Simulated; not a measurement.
## Single-point calculation of In$_{2}$GaP$_{3}$

System: In$_{2}$GaP$_{3}$ (I-4m2, 6 atoms in the cell).
Method: DFT, PBE, plane waves, PAW, no spin polarisation.

The structure was made by a generator, so it may or may not be a known phase.

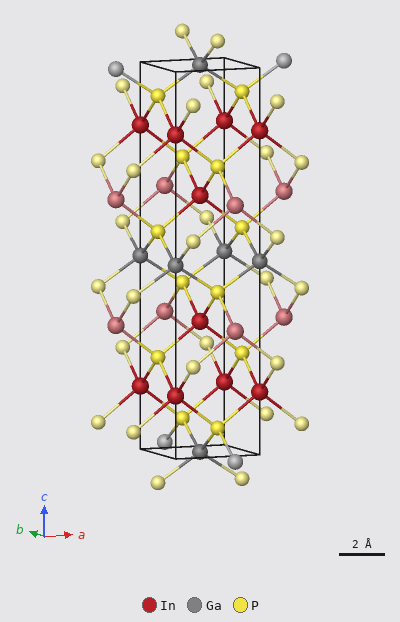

*The structure (ball-and-stick view of the cell 2 times as large as that of the calculation, set on its symmetry axes, seen slightly off an axis; neighbours outside the cell are drawn fainter).*

Near neighbours in the crystal (not all of them lie inside the picture): In has 4 P at 2.56 Å; Ga has 4 P at 2.43 Å; P has 2 Ga at 2.43 Å and 2 In at 2.56 Å; P has 4 In at 2.56 Å.

**Results in brief**

```json
{"quantity": "outcome", "value": "converged"}
{"quantity": "space group (tolerance 0.01 Å)", "value": "I-4m2 (119)"}
{"quantity": "electrons treated", "value": "54"}
{"quantity": "free energy", "value": "−17247.4418 eV"}
{"quantity": "Fermi energy", "value": "6.872 eV"}
{"quantity": "gap on the k-point mesh", "value": "0.62 eV"}
{"quantity": "pressure", "value": "0.00 GPa"}
{"quantity": "largest force (length of the vector)", "value": "0.003 eV/Å"}
{"quantity": "hardware", "value": "1 thread of Intel Xeon @ 2.50GHz (Skylake/Cascade Lake), 189 GiB of memory available, shared host"}
{"quantity": "wall time", "value": "80 s"}
{"quantity": "peak memory", "value": "0.65 GiB"}
```

**Notes**

Settings noted for this run: basis.xc_grid set to 2.

**The input**
```yaml
crystal:
  lattice:
    - [-2.0487314634, 2.0487314634, 8.7592046673]
    - [2.0487314634, -2.0487314634, 8.7592046673]
    - [2.0487314634, 2.0487314634, -8.7592046673]
  atoms:
    - { symbol: In, position: [0.8374107026, 0.8374107026, 0.0] }
    - { symbol: In, position: [0.1625892974, 0.1625892974, 0.0] }
    - { symbol: Ga, position: [0.5, 0.5, 0.0] }
    - { symbol: P, position: [0.4254442928, 0.9254442928, 0.5] }
    - { symbol: P, position: [0.0745557072, 0.5745557072, 0.5] }
    - { symbol: P, position: [0.75, 0.25, 0.5] }
basis:
  ecutwfc: 420
  xc_grid: 2
kpoints:
  mp_grid: { grid: [10, 10, 10] }
hamiltonian:
  xc: pbe
scf:
  occupations: { method: gaussian, width: 0.02 }
output:
  forces: true
  eigenvalues: true
  stress: true
```

Launch command:
```bash
dft run input.yaml --threads 1 --pin off --max-ram 2560MiB --backend cpu --events-out ev --progress --plain --runs-dir out
```

**What the program printed**
```
basis.fft_grid_basis auto: the FFT boxes are laid along the combinations [[1, 0, 1], [0, 1, 1], [0, 0, 1]] of the cell's own vectors, 4.097, 4.097 and 9.226 Å long. The dense box has 30×30×64 points. Along the cell's own vectors, as sized, it would have 64×64×64, 4.55 times as many. Of the 8 symmetry operations that the crystal satisfies within crystal.symmetry.tolerance (time reversal apart; of a slab, those that keep its plane) the dense box along the cell's own vectors carries 8, and the one as laid loses 6 of those. basis.fft_grid_basis: typed keeps the cell's own vectors: state it where this run's energies or levels are differenced outside the engine with another run's, or held beside a run that keeps those vectors.
Engine: dft, x86_64-unknown-linux-gnu
Pseudopotentials: kind: paw
Pseudopotential: In, paw, valence charge 13, recommended cutoff 420 eV (normal), In.paw
Pseudopotential: Ga, paw, valence charge 13, recommended cutoff 420 eV (normal), Ga.paw
Pseudopotential: P, paw, valence charge 5, recommended cutoff 420 eV (normal), P.paw
Functional definition: PBE
  parameter kappa = 0.804
  parameter beta = 0.06672455060314922
  exchange = pbe_x(kappa = kappa, mu = beta*pi^2/3)
  correlation = pbe_c(beta = beta)
Crystal: 6 atoms, lattice volume = 147.060 Å³
Basis set: ecut = 420 eV, 2865 PW (Γ), FFT grids on a1+a3, a2+a3, a3, exchange–correlation on 60×60×128 points (8 copies of the dense FFT grid, shifted against one another)
Bands: 33, of which v1, the nominal top of the filled ones, is band 27 counted from 1 (26 counted from 0)
Symmetry: 8 space group operations
Space group: I-4m2 (ITA 119), of the structure as read, at distance tolerance 5.3e-5 Å
k-points: 102 of 1000 (time reversal used)
Non-local potential: In, projectors of the file, l = 0: 2, l = 1: 2, l = 2: 2, l = 3: 2
Non-local potential: Ga, projectors of the file, l = 0: 2, l = 1: 2, l = 2: 3, l = 3: 1
Non-local potential: P, projectors of the file, l = 0: 2, l = 1: 2, l = 2: 2
PAW form: soft (Blöchl's): semilocal exchange-correlation on the pseudo side does not see the compensation charge
PAW one-centre angular grid: In, 590 points (default); XC on 64 Gauss nodes
PAW one-centre angular grid: Ga, 590 points (default); XC on 64 Gauss nodes
PAW one-centre angular grid: P, 110 points (default); XC on 64 Gauss nodes
Initial density: superposition of atomic densities (neutral atoms: chi_scale 0, normalization atom), corrected by the library's trained network
Initial wavefunctions: pseudopotential atomic-orbital guess
Functional: x = pbe(κ = 0.804, μ = 0.2195149727645171), c = pbe(β = 0.06672455060314922)
SCF iter   1: F=—  HF=-17247.448796 eV  |F-HF|=—  |Δ(HF+E_count)|=         —  Δρ=1.61e-3  dr2=8.24e-3  ethr=1.77e-3  ⟨swp⟩=8.5  Hψ=16872  notcnv=0
preconditioner: auto → Resta (q_TF=auto, 2.309 Å⁻¹)  ε∞=3.8  [insulator: Δε(μ)=0.612 eV  Ē_g=13.337 eV  σ=0.020 eV  W_gap=1.00  n_scr=34 (ndim 8)  ℏωp=22.5 eV  f_vac=0.022  D(μ)=0.00/eV (n_scr^D=0)  ε∞_Penn≈3.8]
SCF iter   2: F=—  HF=-17247.441801 eV  |F-HF|=—  |Δ(HF+E_count)|=   7.00e-3  Δρ=9.55e-4  dr2=1.73e-3  ethr=1.53e-5  ⟨swp⟩=2.7  Hψ=7656  notcnv=0  defer=166
SCF iter   3: F=—  HF=-17247.441672 eV  |F-HF|=—  |Δ(HF+E_count)|=   1.28e-4  Δρ=3.74e-4  dr2=3.63e-4  ethr=3.21e-6  ⟨swp⟩=2.1  Hψ=5834  notcnv=0  defer=64
automatic band count: iteration 3 solves 32 bands in place of 33: the levels show a gap, and the empty bands left out lie too high to hold charge; the band table lists the bands solved (type scf.n_extra_bands for more)
SCF iter   4: F=—  HF=-17247.441780 eV  |F-HF|=—  |Δ(HF+E_count)|=   1.08e-4  Δρ=1.83e-4  dr2=6.88e-5  ethr=6.72e-7  ⟨swp⟩=2.0  Hψ=5954  notcnv=0  defer=64
SCF iter   5: F=—  HF=-17247.441823 eV  |F-HF|=—  |Δ(HF+E_count)|=   4.31e-5  Δρ=8.56e-5  dr2=1.44e-5  ethr=1.27e-7  ⟨swp⟩=2.0  Hψ=5910  notcnv=0  defer=64
SCF iter   6: F=—  HF=-17247.441845 eV  |F-HF|=—  |Δ(HF+E_count)|=   2.17e-5  Δρ=1.81e-5  dr2=6.60e-7  ethr=2.67e-8  ⟨swp⟩=2.0  Hψ=5966  notcnv=0  defer=64
SCF iter   7: F=—  HF=-17247.441846 eV  |F-HF|=—  |Δ(HF+E_count)|=   1.12e-6  Δρ=5.88e-6  dr2=1.41e-7  ethr=1.22e-9  ⟨swp⟩=2.9  Hψ=6310  notcnv=0  defer=64
SCF iter   8: F=-17247.441846 eV  HF=-17247.441846 eV  |F-HF|=7.47e-9  |Δ(HF+E_count)|=   5.74e-8  Δρ=1.41e-6  dr2=3.09e-9  ethr=1.85e-10  ⟨swp⟩=9.0  Hψ=13357  notcnv=0
SCF 1 converged in 8 iterations: F = -17247.441846 eV  dr2 = 3.09e-9
  greatest PAW one-centre occupation: 0.994 electrons in one spin orbital (limit 2), on the Ga atom at site 2 (counted from 0), in its partial waves of l = 2
```

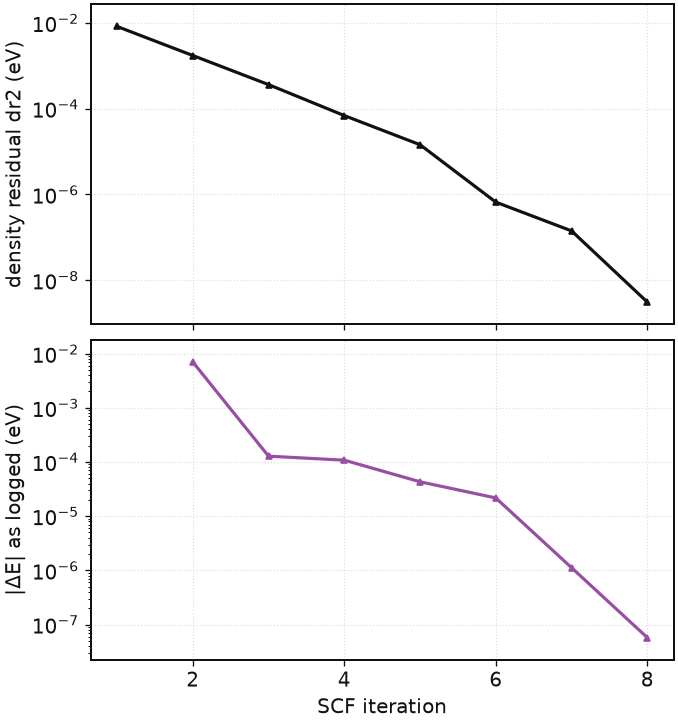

*Convergence of the self-consistent field: density residual dr2 and size of the energy change against the SCF iteration.*

The residual falls at every step.

```
SCF converged after 8 iterations
Free energy (F): -17247.441846 eV
Harris-Foulkes:  -17247.441846 eV  (|F-HF|=7.47e-9)
Internal energy: -17247.441846 eV  (E = F + TS)
E sigma→0 (E₀):  -17247.441846 eV
Fermi energy:    6.872395 eV
--- Per-component energies (eV) ---
  E_band       = -184.952005
  E_kinetic    = 809.646825
  E_local      = -5106.431612  (includes V_loc(G=0)·N_el)
  E_nonlocal   = 1261.658834
  E_hartree    = 2165.586707
  E_xc         = -682.114008
  E_vxc        = -436.286389  (∫ρ·V_xc dr)
  E_paw        = -12009.271100  (= ΣΔE_a)
  E_vpaw       = -1044.713018  (= ΣTr[D̂ρ^β])
  E_aug_tail   = -0.000051  (compensation charges beyond the density's cutoff)
  E_ewald      = -3686.517442
  E_smearing   = -0.000000  (= −TS)
  E_closure    = 0.000000  (closes the sum)
  Σ components = -17247.441846   (vs F -17247.441846, Δ=0.00e0)
--- Forces (eV/Å), atoms counted from 1 ---
  atom   1  In    -0.00000000    -0.00000000    -0.00267222
  atom   2  In    -0.00000000     0.00000000     0.00267222
  atom   3  Ga    -0.00000000     0.00000000     0.00000000
  atom   4  P      0.00000000     0.00000000     0.00110688
  atom   5  P      0.00000000     0.00000000    -0.00110688
  atom   6  P      0.00000000     0.00000000     0.00000000
  max |Σ_I F_I| component: 1.39e-17 eV/Å
--- Stress (GPa, compression-positive) ---
        0.000203       0.000000      -0.000000
        0.000000       0.000203       0.000000
       -0.000000       0.000000      -0.008328
  P = ⅓ Tr σ = -0.0026 GPa (-0.026 kbar)
--- Band table (eV; the first three rows and the last of 102) ---
  k-point 0: bands = ["-8.0568", "-8.0002", "-8.0002", "-7.9687", "-7.9215", "-7.7203", "-7.6334", "-7.5523", "-7.5523", "-7.5085", "-7.5085", "-7.4669", "-7.4511", "-7.4403", "-7.4275", "-5.0422", "-3.5958", "-3.4414", "1.9082", "1.9527", "4.3503", "4.3503", "4.9056", "4.9056", "6.4290", "6.5611", "6.5611", "7.1832", "8.4733", "8.4750", "9.2476", "9.7088"]
  k-point 1: bands = ["-8.0535", "-8.0057", "-7.9997", "-7.9665", "-7.9231", "-7.7115", "-7.6245", "-7.5660", "-7.5510", "-7.5175", "-7.5135", "-7.4608", "-7.4484", "-7.4425", "-7.4316", "-4.8927", "-3.4914", "-3.3568", "1.7173", "1.7929", "4.1052", "4.1749", "4.7720", "4.7901", "5.3653", "6.1308", "6.2197", "8.3518", "9.0532", "9.0936", "9.7703", "10.0355"]
  k-point 2: bands = ["-8.0474", "-8.0191", "-7.9961", "-7.9617", "-7.9275", "-7.6990", "-7.6051", "-7.5927", "-7.5429", "-7.5309", "-7.5220", "-7.4547", "-7.4505", "-7.4398", "-7.4372", "-4.4628", "-3.2129", "-3.1397", "1.2552", "1.4659", "3.4779", "3.6275", "3.9307", "4.8565", "4.8688", "5.4569", "5.5636", "9.2181", "9.5361", "9.9489", "10.1749", "10.4965"]
  k-point 101: bands = ["-8.0573", "-8.0001", "-8.0001", "-7.9687", "-7.9215", "-7.7112", "-7.6443", "-7.5543", "-7.5543", "-7.5066", "-7.5066", "-7.4680", "-7.4491", "-7.4405", "-7.4274", "-4.7842", "-4.4365", "-2.6442", "0.6146", "4.1504", "4.1504", "4.2563", "4.2713", "5.6094", "5.6094", "5.9021", "5.9021", "8.2570", "8.3486", "9.2820", "9.3765", "9.5627"]
```

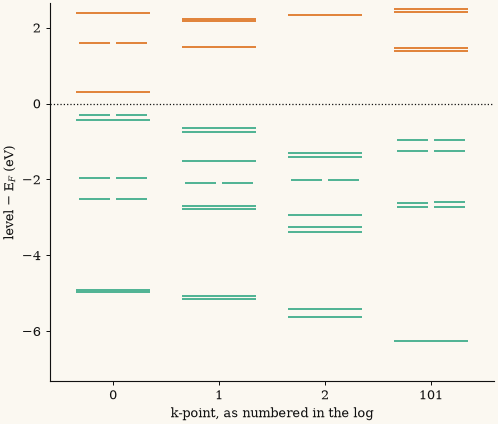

*Kohn–Sham levels near the Fermi level (dotted) at the few k-points that the log prints; levels within 0.02 eV of each other stand side by side.*

Among these points the highest filled and lowest empty levels are 0.62 eV apart, which is the gap on the mesh.
